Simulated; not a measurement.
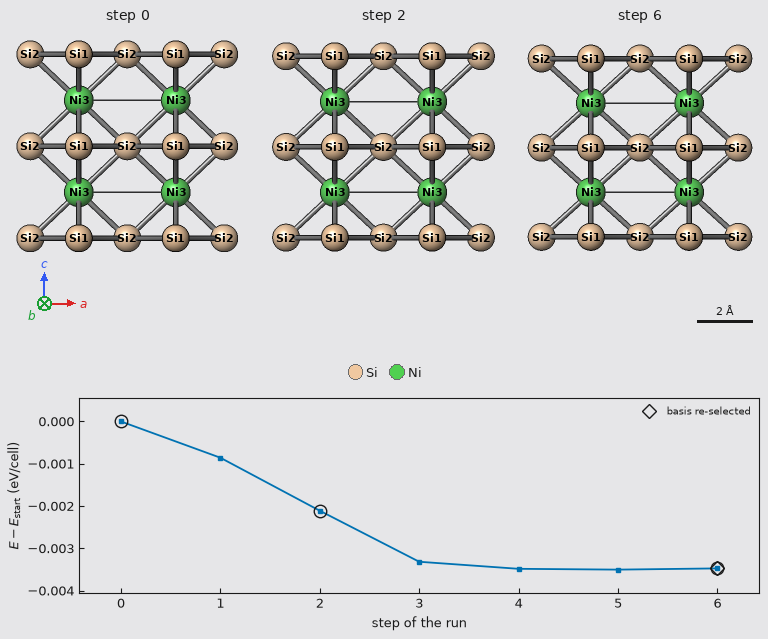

Frames of a relaxation of crystalline Si2Ni (a generated structure, set up in P4/mmm), marked on the history of the run. The picture is a ball-and-stick view of the cell of the calculation, seen along the b axis.

Computed with DFT PBE, scalar-relativistic, plane waves, PAW. Settings: plane-wave cutoff 420 eV; k-point mesh 14 × 14 × 14; occupations gaussian; smearing width 0.1 eV; no spin polarisation; cell and atoms relaxed; force threshold 0.01 eV/Å; at most 80 steps.

Q: What happens along the run?

A: The atoms keep their places relative to the cell (all moves are under 0.005 Å). The drawn cell changes as follows: a = b 3.529 → 3.581 Å (+1.4 %), c 3.349 → 3.247 Å (−3.0 %); the volume changes by −0.2 %. Some distances before and after: Si1–Si2 2.496 → 2.532 Å, Si1–Ni3 2.433 → 2.417 Å. The space group stays P4/mmm (No. 123). After 5 accepted moves (6 points after the start) the energy has fallen by 3.5 meV per cell of the calculation. All forces vanish by symmetry, so only the cell relaxes. Pressure: 0.04 GPa at the start and 0.00 GPa at the end. The SCF was repeated once at an unchanged geometry on a basis and grid sized afresh for the cell, which shifted the energy by less than 0.05 meV per cell of the calculation at most. The run took 3.3 min on 1 thread of Intel(R) Xeon(R) Processor @ 2.50GHz (Skylake/Cascade Lake), with other jobs on the host, peak memory 0.51 GiB. From step 0 to 2: volume −0.4 %, energy −2.1 meV per cell of the calculation. From step 2 to 6: volume +0.2 %, energy −1.4 meV per cell of the calculation.

| step | E − E(0), meV/atom | pressure, GPa | volume, Å³/atom | note |
| --- | --- | --- | --- | --- |
| 0 | 0.00 | 0.04 | 13.905 |  |
| 1 | -0.29 | -0.04 | 13.909 |  |
| 2 | -0.70 | 0.44 | 13.845 |  |
| 3 | -1.11 | -0.23 | 13.905 |  |
| 4 | -1.16 | -0.01 | 13.876 |  |
| 5 | -1.17 | 0.00 | 13.876 |  |
| 6 | -1.16 | 0.00 | 13.876 | same geometry, new basis |
